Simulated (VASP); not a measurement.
```
CELL_PARAMETERS angstrom
-1.72209 2.98275 0.00000
0.00000 0.00000 4.61775
5.16627 2.98275 0.00000
ATOMIC_POSITIONS crystal
Zn 0.50000 0.25000 0.16667
Zn 0.00000 0.25000 0.66667
Zn 0.00000 0.75000 0.33333
Zn 0.50000 0.75000 0.83333
O 0.00000 0.25000 0.33333
O 0.50000 0.25000 0.83333
O 0.50000 0.75000 0.16667
O 0.00000 0.75000 0.66667
```

Space group P6₃/mmc; a cell that goes back to a database of computed crystals (as listed there, or changed since), not necessarily the ambient phase; a generated structure, not necessarily the stable one.

The calculation used VASP, Kohn-Sham DFT of a periodic cell, PBE, VASP PAW PBE potentials, recommended.

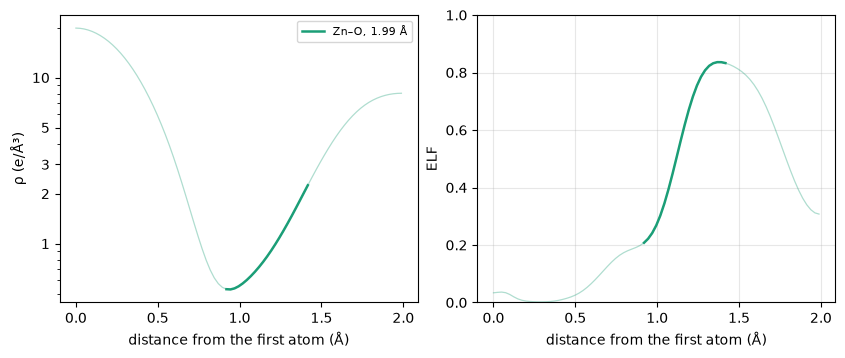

ZnO. Valence pseudo-density and electron localisation function along straight lines between neighbouring atoms. Thin, pale parts lie inside the atomic spheres.

The density is the valence pseudo-density of a PAW calculation; it isn't the true density close to the nuclei.

**What can be read from the curves?**

Zn–O (1.99 Å): ρ is about 0.55 e/Å³ halfway; the ELF peaks at about 0.85 in the valence shell of O, 0.6 Å from its nucleus, and is about 0.25 at the midpoint (no localised pair shows between them).

Cost: the PBE single point behind this (8 atoms in its input) needed 53 s on one MPI rank of Intel Xeon Platinum 8488C (Sapphire Rapids). Command: `mpirun -np 1 vasp_std > vasp.out`. The host was shared with other jobs.
